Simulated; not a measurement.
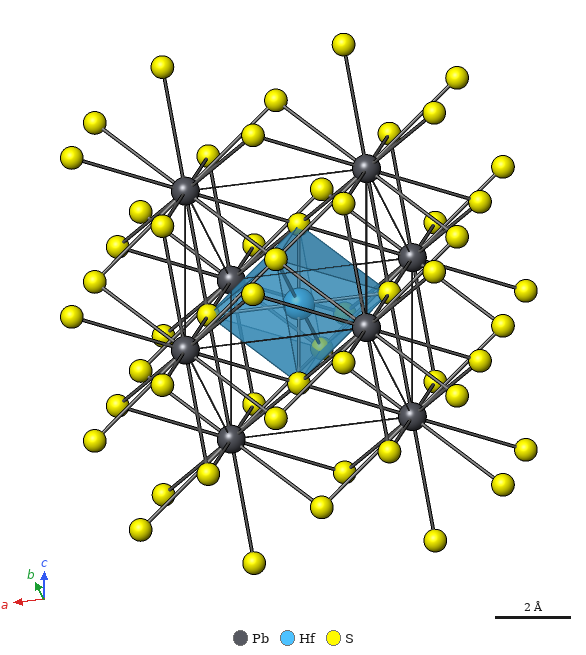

The crystal in a polyhedral representation, seen from a general direction. One conventional unit cell is framed, with atoms on its boundary repeated. Some neighbours outside the box are added.

HfPbS$_{3}$, space group P4/mmm (No. 123), a = 5.02 Å, b = 5.02 Å, c = 4.91 Å, α = 90.00°, β = 90.00°, γ = 90.00°.

The calculation used DFT, r2SCAN, plane waves, PAW, with a basis cut at 500 eV, k-point mesh 6×6×6, no spin polarisation.

**What is the electronic character?**

A semiconductor at this level, with a gap of 0.93 eV, indirect; the smallest direct gap is 1.22 eV.

**Would the cell expand or shrink if it could?**

The computed pressure is -1.6 GPa (stretched: it would shrink). The stress isn't hydrostatic: its largest component is 2.5 GPa in size.

Provenance: a structure type filled with these elements by a generator (whether the compound takes this form wasn't checked). The cell was then strained or its atoms displaced on purpose. It was run through an electronic-structure code as a DFT input.

The r2SCAN single point behind this (5 atoms in its input) took 21 s of wall time on 2 threads (processor not recorded). The program was a development build.
